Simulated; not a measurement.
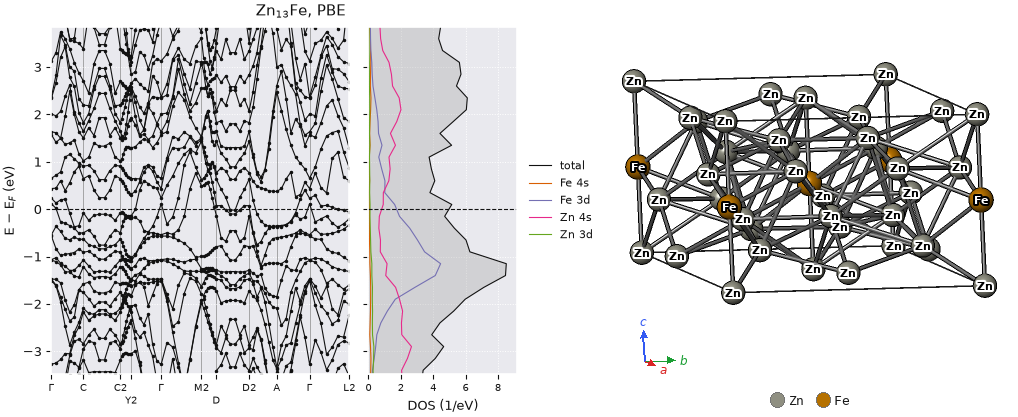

Band structure and density of states of Zn$_{13}$Fe, space group C2/m, 14 atoms in the cell, beside the structure. Computed with an electronic-structure code: DFT with PBE, PAW plane waves, no spin polarisation, 4×4×5 k mesh, 420 eV cutoff. Energies are counted from the Fermi level. The path runs straight from each named point to the next. The partial curves are projected on Löwdin-orthogonalised atomic shells; they sum to less than the total at higher energies, where shells without a projector contribute.

A metal: 3 bands cross the Fermi level along this path. At Y2 the nearest levels lie 0.15 eV below and 0.31 eV above the Fermi level. The density of states at the Fermi level is about 4.9 per eV and cell (mean within 0.25 eV), or 0.35 per atom. Over the range shown, the centre of the Fe 3d weight lies 0.6 eV below the Fermi level, and about 75 % of the shell is filled.

The run has no spin polarisation, so a magnetic state may lie lower. The structure was built from a prototype or by substitution, so it need not be a known phase.

The run behind this (14 atoms in its input) took 4.5 min of wall time on one thread of Arm Neoverse V1. Launch command: `dft run input.yaml --threads 1 --pin off --max-ram 2560MiB --backend cpu --events-out ev --progress --plain --runs-dir out`. The host was shared, so the time is rough. The program was a development build.
